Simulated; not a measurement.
**Run report: SrCu$_{2}$As$_{2}$, band-structure calculation**

SrCu$_{2}$As$_{2}$ (I4/mmm, 5 atoms in the cell), computed with DFT PBE, scalar-relativistic, plane waves, PAW, no spin polarisation.

Figures and captions count atoms from 1; the log counts them from 0 in places.

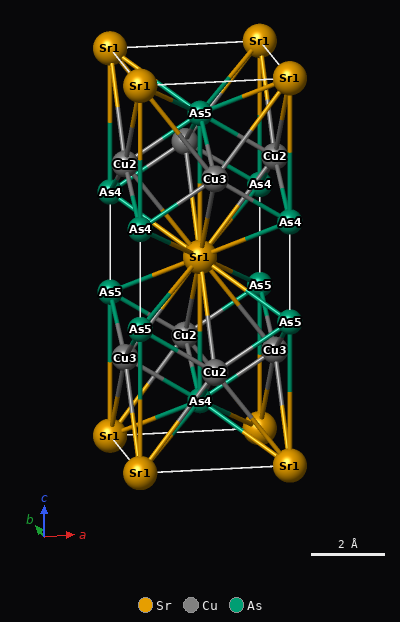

The input geometry (ball-and-stick view of the cell 2 times as large as that of the calculation, set on its symmetry axes, seen slightly off an axis; atoms are numbered from 1 in the order of the input).

## The input
```yaml
crystal:
  lattice:
    - [-2.1009288199, 2.1009288199, 5.504168743]
    - [2.1009288199, -2.1009288199, 5.504168743]
    - [2.1009288199, 2.1009288199, -5.504168743]
  atoms:
    - { symbol: Sr, position: [0.0, 0.0, 0.0] }
    - { symbol: Cu, position: [0.25, 0.75, 0.5] }
    - { symbol: Cu, position: [0.75, 0.25, 0.5] }
    - { symbol: As, position: [0.6292107698, 0.6292107698, 0.0] }
    - { symbol: As, position: [0.3707892302, 0.3707892302, 0.0] }
basis:
  ecutwfc: 420
  ecutrho_ratio: 4
kpoints:
  mp_grid: { grid: [14, 14, 14] }
  band_path:
    path:
      - [[0.0, 0.0, 0.0], [0.0, 0.0, 0.5], [0.25, 0.25, 0.25], [0.0, 0.5, 0.0], [0.0, 0.0, 0.0], [0.5, 0.5, -0.5], [0.28642329, 0.71357671, -0.28642329]]
      - [[-0.28642329, 0.28642329, 0.28642329], [0.0, 0.0, 0.0]]
      - [[0.0, 0.0, 0.5], [-0.07284659, 0.07284659, 0.5]]
      - [[0.5, 0.5, -0.07284659], [0.5, 0.5, -0.5]]
    npoints: 14
hamiltonian:
  xc: pbe
scf:
  occupations: { method: gaussian, width: 0.05 }
  n_extra_bands: 22
output:
  forces: true
  stress: true
  eigenvalues: true
  populations: true
  dos: { projected: true, de: 0.02, nscf_kmesh: { grid: [21, 21, 21] } }
  bader: true
```

Run on 2 threads of Arm Neoverse V2, 24 GiB of memory available, shared host.

Command:
```bash
dft run input.yaml --threads 2 --pin off --max-ram 5120MiB --backend cpu --events-out ev --progress --plain --runs-dir out
```

## What the program printed
```
basis.fft_grid_basis auto: the FFT boxes are laid along the combinations [[1, 0, 1], [0, 1, 1], [0, 0, 1]] of the cell's own vectors, 4.202, 4.202 and 6.255 Å long. The dense box has 30×30×45 points. Along the cell's own vectors, as sized, it would have 45×45×45, 2.25 times as many. Of the 16 symmetry operations that the crystal satisfies within crystal.symmetry.tolerance (time reversal apart; of a slab, those that keep its plane) the dense box along the cell's own vectors carries 16, and the one as laid loses 12 of those. basis.fft_grid_basis: typed keeps the cell's own vectors: state it where this run's energies or levels are differenced outside the engine with another run's, or held beside a run that keeps those vectors.
scf.n_extra_bands = 22 over 39 filled bands (N_el = 78.0): the run solves 61 bands
Engine: dft, aarch64-unknown-linux-gnu
Pseudopotentials: kind: paw
Pseudopotential: Sr, paw, valence charge 10, recommended cutoff 420 eV (normal), Sr.paw
Pseudopotential: Cu, paw, valence charge 19, recommended cutoff 420 eV (normal), Cu.paw
Pseudopotential: As, paw, valence charge 15, recommended cutoff 420 eV (normal), As.paw
Functional definition: PBE
  parameter kappa = 0.804
  parameter beta = 0.06672455060314922
  exchange = pbe_x(kappa = kappa, mu = beta*pi^2/3)
  correlation = pbe_c(beta = beta)
Crystal: 5 atoms, lattice volume = 97.179 Å³
Basis set: ecut = 420 eV, 1895 PW (Γ), FFT grids on a1+a3, a2+a3, a3, exchange–correlation on 60×60×90 points (8 copies of the dense FFT grid, shifted against one another)
Bands: 61, of which v1, the nominal top of the filled ones, is band 39 counted from 1 (38 counted from 0)
Symmetry: 16 space group operations
Space group: I4/mmm (ITA 139), of the structure as read, at distance tolerance 4.6e-5 Å
k-points: 244 of 2744
Non-local potential: Sr, projectors of the file, l = 0: 3, l = 1: 2, l = 2: 2
Non-local potential: Cu, projectors of the file, l = 0: 3, l = 1: 2, l = 2: 3, l = 3: 1
Non-local potential: As, projectors of the file, l = 0: 2, l = 1: 2, l = 2: 3, l = 3: 1
PAW form: soft (Blöchl's): semilocal exchange-correlation on the pseudo side does not see the compensation charge
PAW one-centre angular grid: Sr, 110 points (default); XC on 64 Gauss nodes
PAW one-centre angular grid: Cu, 590 points (default); XC on 64 Gauss nodes
PAW one-centre angular grid: As, 590 points (default); XC on 64 Gauss nodes
Initial density: superposition of atomic densities (neutral atoms: chi_scale 0, normalization atom), corrected by the library's trained network
Initial wavefunctions: pseudopotential atomic-orbital guess
Functional: x = pbe(κ = 0.804, μ = 0.2195149727645171), c = pbe(β = 0.06672455060314922)
SCF iter   1: F=—  HF=-26509.410111 eV  |F-HF|=—  |Δ(HF+E_count)|=         —  Δρ=2.24e-3  dr2=1.16e-2  ethr=1.77e-3  ⟨swp⟩=6.3  Hψ=65066  notcnv=0  defer=2436
preconditioner: auto → Kerker (q_TF=auto, 2.630 Å⁻¹)  [metal: Δε(μ)=0.009 eV  Ē_g=14.205 eV  σ=0.050 eV  W_gap=0.10  n_scr=32 (ndim 8)  ℏωp=23.8 eV  f_vac=0.002  D(μ)=2.30/eV (n_scr^D=10)]
SCF iter   2: F=—  HF=-26509.414521 eV  |F-HF|=—  |Δ(HF+E_count)|=   4.41e-3  Δρ=1.18e-3  dr2=1.24e-3  ethr=1.49e-5  ⟨swp⟩=2.0  Hψ=20964  notcnv=0  defer=3223
SCF iter   3: F=—  HF=-26509.414424 eV  |F-HF|=—  |Δ(HF+E_count)|=   9.70e-5  Δρ=5.59e-4  dr2=4.70e-4  ethr=1.59e-6  ⟨swp⟩=2.0  Hψ=14485  notcnv=0  defer=3223
SCF iter   4: F=—  HF=-26509.414374 eV  |F-HF|=—  |Δ(HF+E_count)|=   4.98e-5  Δρ=2.07e-4  dr2=1.28e-4  ethr=6.03e-7  ⟨swp⟩=1.9  Hψ=13590  notcnv=0  defer=3223
SCF iter   5: F=—  HF=-26509.414354 eV  |F-HF|=—  |Δ(HF+E_count)|=   2.00e-5  Δρ=1.31e-4  dr2=4.17e-5  ethr=1.64e-7  ⟨swp⟩=1.9  Hψ=13212  notcnv=0  defer=3223
SCF iter   6: F=—  HF=-26509.414338 eV  |F-HF|=—  |Δ(HF+E_count)|=   1.55e-5  Δρ=5.88e-5  dr2=1.03e-5  ethr=5.34e-8  ⟨swp⟩=1.4  Hψ=11632  notcnv=0  defer=3223
SCF iter   7: F=—  HF=-26509.414336 eV  |F-HF|=—  |Δ(HF+E_count)|=   2.25e-6  Δρ=3.20e-5  dr2=2.92e-6  ethr=1.31e-8  ⟨swp⟩=2.0  Hψ=16646  notcnv=0  defer=3223
SCF iter   8: F=—  HF=-26509.414336 eV  |F-HF|=—  |Δ(HF+E_count)|=   5.78e-7  Δρ=8.12e-6  dr2=2.24e-7  ethr=3.75e-9  ⟨swp⟩=2.0  Hψ=13552  notcnv=0  defer=3223
SCF iter   9: F=-26509.414335 eV  HF=-26509.414335 eV  |F-HF|=2.48e-8  |Δ(HF+E_count)|=   4.91e-8  Δρ=3.69e-6  dr2=3.57e-8  ethr=1.28e-10  ⟨swp⟩=12.9  Hψ=84195  notcnv=0
SCF 1 converged in 9 iterations: F = -26509.414335 eV  dr2 = 3.57e-8
  greatest PAW one-centre occupation: 1.000 electrons in one spin orbital (limit 2), on the Cu atom at site 2 (counted from 0), in its partial waves of l = 0
NSCF: frozen V_eff on 130 k-points
NSCF: frozen V_eff on 726 k-points
SCF converged after 9 iterations
Free energy (F): -26509.414335 eV
Harris-Foulkes:  -26509.414335 eV  (|F-HF|=2.48e-8)
Internal energy: -26509.411449 eV  (E = F + TS)
E sigma→0 (E₀):  -26509.412892 eV
Entropy (-TS):   -0.002887 eV (-0.577 meV/atom)
Fermi energy:    11.943405 eV
--- Per-component energies (eV) ---
  E_band       = -1388.435720
  E_kinetic    = 1051.840743
  E_local      = -15255.791652  (includes V_loc(G=0)·N_el)
  E_nonlocal   = -352.668595
  E_hartree    = 7106.106757
  E_xc         = -510.965373
  E_vxc        = -551.954776  (∫ρ·V_xc dr)
  E_paw        = -9697.221460  (= ΣΔE_a)
  E_vpaw       = -492.055855  (= ΣTr[D̂ρ^β])
  E_aug_tail   = 0.000599  (compensation charges beyond the density's cutoff)
  E_ewald      = -8850.712468
  E_smearing   = -0.002887  (= −TS)
  E_closure    = -0.000000  (closes the sum)
  Σ components = -26509.414335   (vs F -26509.414335, Δ=0.00e0)
--- Forces (eV/Å), atoms counted from 1 ---
  atom   1  Sr     0.00000000     0.00000000     0.00000000
  atom   2  Cu     0.00000000     0.00000000     0.00000000
  atom   3  Cu    -0.00000000     0.00000000     0.00000000
  atom   4  As    -0.00000000    -0.00000000    -0.00074036
  atom   5  As     0.00000000     0.00000000     0.00074036
  max |Σ_I F_I| component: 6.51e-18 eV/Å
--- Stress (GPa, compression-positive) ---
        0.002345       0.000000       0.000000
        0.000000       0.002345       0.000000
       -0.000000      -0.000000       0.022035
  P = ⅓ Tr σ = 0.0089 GPa (0.089 kbar)
--- Band table (eV; the first three rows and the last of 244) ---
  k-point 0: bands = ["-100.8995", "-100.8987", "-58.2831", "-58.2824", "-58.2824", "-58.2817", "-58.2743", "-58.2743", "-23.7090", "-23.6826", "-23.6826", "-23.6798", "-23.6745", "-23.6745", "-23.6114", "-23.6110", "-23.6072", "-23.6056", "-23.4582", "-5.5401", "-5.4734", "-5.4734", "-0.6141", "1.7010", "5.9875", "7.8507", "7.8507", "8.1988", "8.3077", "8.5655", "8.5655", "9.0343", "9.1463", "9.2410", "9.5989", "9.8833", "9.8833", "11.9579", "11.9579", "12.5484", "13.7760", "13.9657", "14.1315", "16.1864", "16.2634", "16.9134", "17.7317", "17.7317", "19.8117", "19.8117", "20.2329", "20.2329", "20.3737", "20.4977", "22.8837", "22.8837", "23.2860", "23.3432", "23.7994", "24.3553", "25.3754"]
  k-point 1: bands = ["-100.8995", "-100.8987", "-58.2831", "-58.2824", "-58.2820", "-58.2817", "-58.2747", "-58.2743", "-23.7089", "-23.6829", "-23.6826", "-23.6798", "-23.6745", "-23.6745", "-23.6113", "-23.6110", "-23.6072", "-23.6056", "-23.4573", "-5.5369", "-5.4866", "-5.4803", "-0.5484", "1.6892", "6.0468", "7.7559", "7.8649", "8.2156", "8.3357", "8.4529", "8.5996", "9.0248", "9.1392", "9.2175", "9.4237", "9.8377", "9.9264", "11.5275", "11.5935", "13.1199", "14.1171", "14.1887", "14.3439", "16.1219", "16.4582", "16.8613", "17.7029", "17.7940", "19.1047", "19.5743", "19.8165", "20.0642", "20.3559", "20.6837", "23.1727", "23.2802", "23.6027", "23.6695", "24.7282", "24.8313", "25.6341"]
  k-point 2: bands = ["-100.8995", "-100.8987", "-58.2830", "-58.2825", "-58.2818", "-58.2807", "-58.2760", "-58.2742", "-23.7088", "-23.6836", "-23.6826", "-23.6797", "-23.6746", "-23.6743", "-23.6112", "-23.6108", "-23.6075", "-23.6057", "-23.4546", "-5.5283", "-5.5195", "-5.4993", "-0.3685", "1.6603", "6.1869", "7.5399", "7.9066", "8.0846", "8.2639", "8.4007", "8.6885", "9.0048", "9.1085", "9.1553", "9.2016", "9.7038", "9.9454", "11.0161", "11.0710", "14.0359", "14.1121", "14.6927", "15.2968", "15.7754", "16.7529", "17.1001", "17.6229", "17.6255", "17.8447", "19.6310", "19.7503", "19.8718", "20.5036", "20.6209", "23.5603", "24.0465", "24.0900", "24.4221", "25.9845", "26.1834", "26.3555"]
  k-point 243: bands = ["-100.8995", "-100.8986", "-58.2831", "-58.2824", "-58.2824", "-58.2817", "-58.2743", "-58.2743", "-23.7095", "-23.6834", "-23.6834", "-23.6794", "-23.6736", "-23.6736", "-23.6119", "-23.6105", "-23.6065", "-23.6063", "-23.4579", "-5.5695", "-5.4739", "-5.4739", "0.2961", "0.3673", "6.9962", "7.8865", "7.8865", "8.1125", "8.3126", "8.4156", "8.4156", "8.9101", "9.2415", "9.5989", "9.8657", "9.8657", "10.8529", "10.9068", "12.2870", "12.7683", "12.7683", "13.2276", "16.2497", "16.2782", "16.5105", "16.6868", "16.7421", "16.9186", "16.9186", "16.9650", "16.9650", "22.0729", "23.0007", "24.4405", "24.4405", "24.4910", "24.4910", "24.6884", "25.6399", "26.1842", "26.5948"]
--- Löwdin populations: 5 sites ---
  site symbol       q [e]
     0     Sr      8.3943
     1     Cu     18.4498
     2     Cu     18.4498
     3     As     16.0051
     4     As     16.0051
  spilling = 0.008923 (of n_electrons = 78.000000)
--- Bader charges: 5 sites ---
  site symbol  charge [e]  shift [e]
     0     Sr      1.3737     0.0000
     1     Cu      0.0720     0.0040
     2     Cu      0.0720     0.0040
     3     As     -0.7589     0.0040
     4     As     -0.7589     0.0040
  estimated error of the sums over rays = 8.0e-4 e
```

## File bader_charges.tsv
```
# site	symbol	x_ang	y_ang	z_ang	partial_charge_e	electrons	volume_ang3	relative_density_drop	shared_charge_e	partial_wave_shift_e
# quadrature_error_electrons = 8.0e-4
0	Sr	0.0000	0.0000	0.0000	1.37375	36.62625	18.87	-	1.37375	0.00000
1	Cu	2.1009	0.0000	2.7521	0.07201	28.92799	14.93	-	0.07201	0.00396
2	Cu	0.0000	2.1009	2.7521	0.07202	28.92798	14.93	-	0.07202	0.00396
3	As	0.0000	0.0000	6.9266	-0.75889	33.75889	24.23	-	-0.75889	0.00396
4	As	0.0000	0.0000	4.0818	-0.75889	33.75889	24.23	-	-0.75889	0.00396
```

## File populations.tsv
```
# site	symbol	l	j	q
# orbitals = lowdin
# n_electrons = 78.000000
# spilling = 0.008923
0	Sr	0_4S	-	1.978216
0	Sr	0_5S	-	0.426930
0	Sr	1_4P	-	5.989182
1	Cu	0_3S	-	1.995803
1	Cu	0_4S	-	0.696164
1	Cu	1_3P	-	5.998330
1	Cu	2_3D	-	9.759477
2	Cu	0_3S	-	1.995803
2	Cu	0_4S	-	0.696164
2	Cu	1_3P	-	5.998330
2	Cu	2_3D	-	9.759477
3	As	0_4S	-	1.789856
3	As	1_4P	-	4.216003
3	As	2_3D	-	9.999198
4	As	0_4S	-	1.789856
4	As	1_4P	-	4.216003
4	As	2_3D	-	9.999198
```

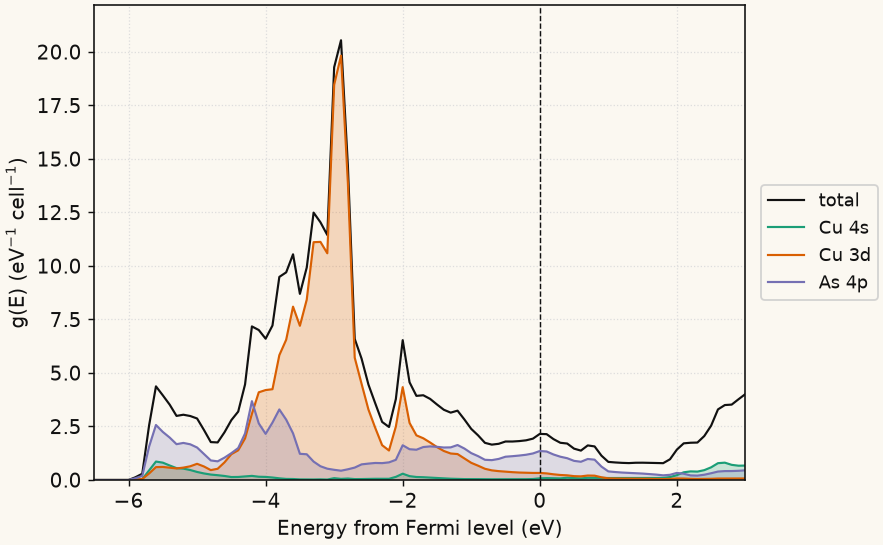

Density of states (projected on Löwdin-orthogonalised atomic shells), with energies from the Fermi level. There are states at the Fermi level: a metal at this level of theory.

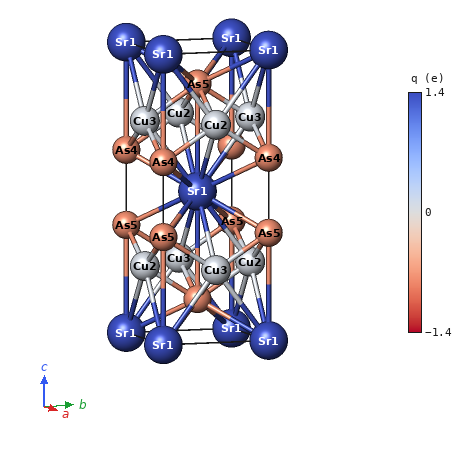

Bader charges, as the colour of each atom (ball-and-stick view of the cell 2 times as large as that of the calculation, set on its symmetry axes, seen slightly off an axis; atoms are numbered from 1 in the order of the input). By element: Sr +1.37, Cu +0.07 and As −0.76 e.

## Key numbers

- outcome: converged
- space group (tolerance 0.01 Å): I4/mmm (139)
- electrons treated: 78
- free energy: −26509.4143 eV
- Fermi energy: 11.943 eV
- gap on the k-point mesh: none (metallic)
- pressure: 0.01 GPa
- largest force (length of the vector): 0.001 eV/Å
- wall time: 2.9 min (CPU time 5.8 min)
- peak memory: 2.3 GiB
